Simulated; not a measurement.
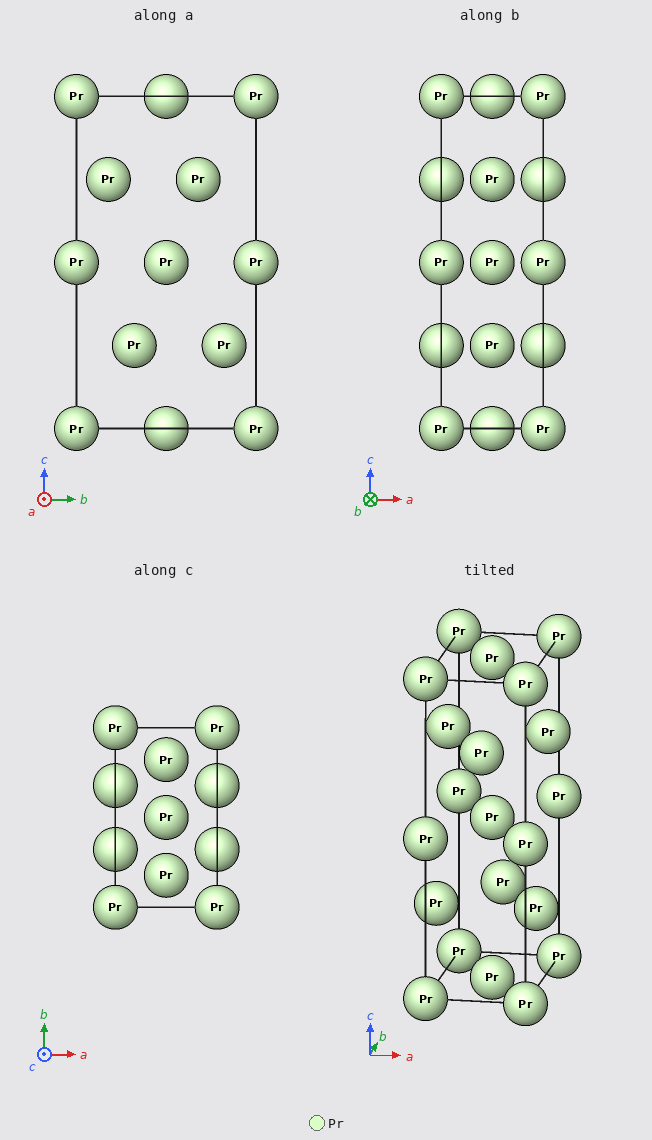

We look at a spheres-only model of the crystal along the a axis, along the b axis, along the c axis and slightly off an axis. Atoms at the boundary of the conventional unit cell (the box) are drawn once for each face, edge or corner they touch.

Lattice parameters: a = 3.6953 Å, b = 6.5224 Å, c = 12.0636 Å, α = 90.000°, β = 90.000°, γ = 90.000°.

### Record the structure as a CIF in P1 with every atom of the cell, with free fractional coordinates to two decimals.

```cif
data_structure
_symmetry_space_group_name_H-M 'P 1'
_symmetry_Int_Tables_number 1
_cell_length_a 3.6953
_cell_length_b 6.5224
_cell_length_c 12.0636
_cell_angle_alpha 90.000
_cell_angle_beta 90.000
_cell_angle_gamma 90.000
_cell_volume 290.76
loop_
_atom_site_label
_atom_site_type_symbol
_atom_site_fract_x
_atom_site_fract_y
_atom_site_fract_z
_atom_site_occupancy
Pr1 Pr 0.00 0.00 0.00 1
Pr2 Pr 0.00 0.00 0.50 1
Pr3 Pr 0.00 0.32 0.25 1
Pr4 Pr 0.50 0.18 0.75 1
Pr5 Pr 0.50 0.50 0.00 1
Pr6 Pr 0.50 0.50 0.50 1
Pr7 Pr 0.50 0.82 0.25 1
Pr8 Pr 0.00 0.68 0.75 1
```

Starting structure: a structure type known for this element. Earlier steps of the study may have refined or changed the cell and positions. A calculation with the program used it as input.

The run behind this (4 atoms in its input, 2 SCF iterations) needed 10 s of wall time on 4 threads (processor not recorded). The program was a development build.
